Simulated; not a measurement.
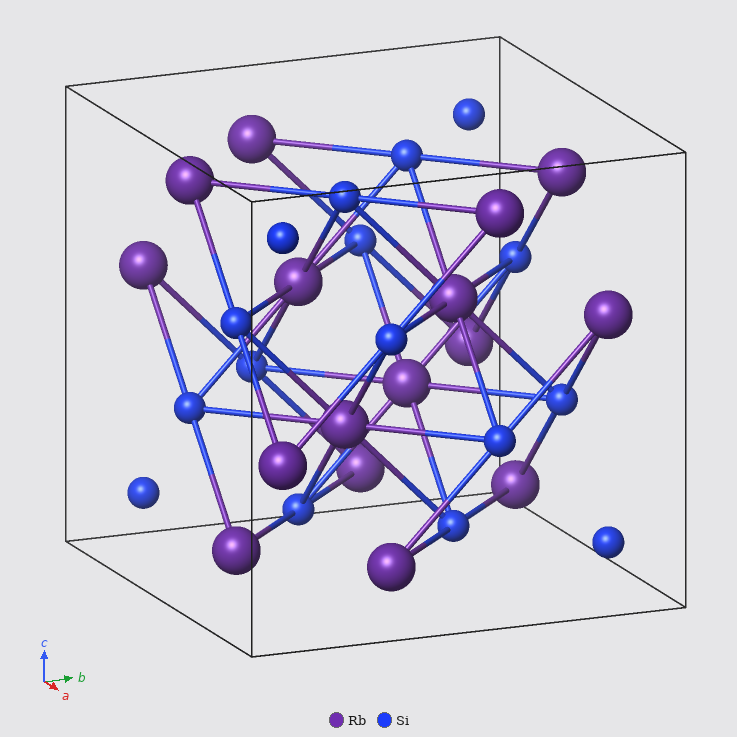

Structure drawing (ball-and-stick), viewed slightly off an axis. Thin lines show the conventional unit cell, with boundary atoms drawn in all their periodic places. Cell: a = 9.93 Å, b = 9.93 Å, c = 9.93 Å, α = 90.00°, β = 90.00°, γ = 90.00°.

Provenance: a random cell made by a generator, so it need not be a real form of the compound. Earlier steps of the study may have refined or changed the cell and positions. It was the input of a calculation with the program.

Q: In words:

A: Chemical formula RbSi. The symmetry is that of Fd-3m (No. 227), on a face-centred cubic lattice. Counting shared atoms by their share gives 16 Rb, 16 Si, or 32 atoms. Si bonds to six Rb at about 3.5 Å. The bonds build a three-dimensional framework.

Method used: unnamed code, DFT PBE, scalar-relativistic, plane waves, PAW. It ran with plane waves up to 420 eV, k-points about 0.14 Å⁻¹ apart, Gaussian smearing of 0.1 eV, no spin polarisation.

Q: How large a gap does the method give, if there is one?

A: No gap: in this calculation bands cross the Fermi level.

Q: What does a Bader analysis give?

A: Rb +0.62 e; Si -0.62 e.

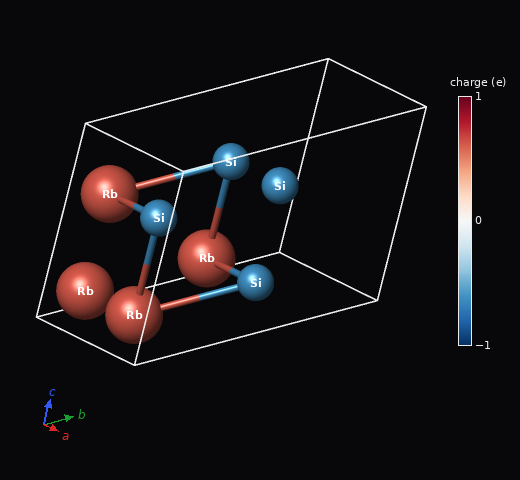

The atoms coloured by those charges. The run's cell of 8 atoms is drawn, so axes and origin can differ from the first picture.

Q: Is the structure relaxed at this level of theory?

A: Yes. All forces vanish to within 0.01 eV/Å. The pressure is 0.0 GPa, close to zero.

Time and hardware: the PBE single point behind this (8 atoms in its input) took 3.4 min (wall time) on one thread of Intel Xeon at 2.5 GHz (Skylake/Cascade Lake), with a peak memory of 0.82 GiB. Command: `dft run input.yaml --threads 1 --pin off --max-ram 2560MiB --backend cpu --events-out ev --progress --plain --runs-dir out`. The host was shared, so the time is rough. The program was a development build.
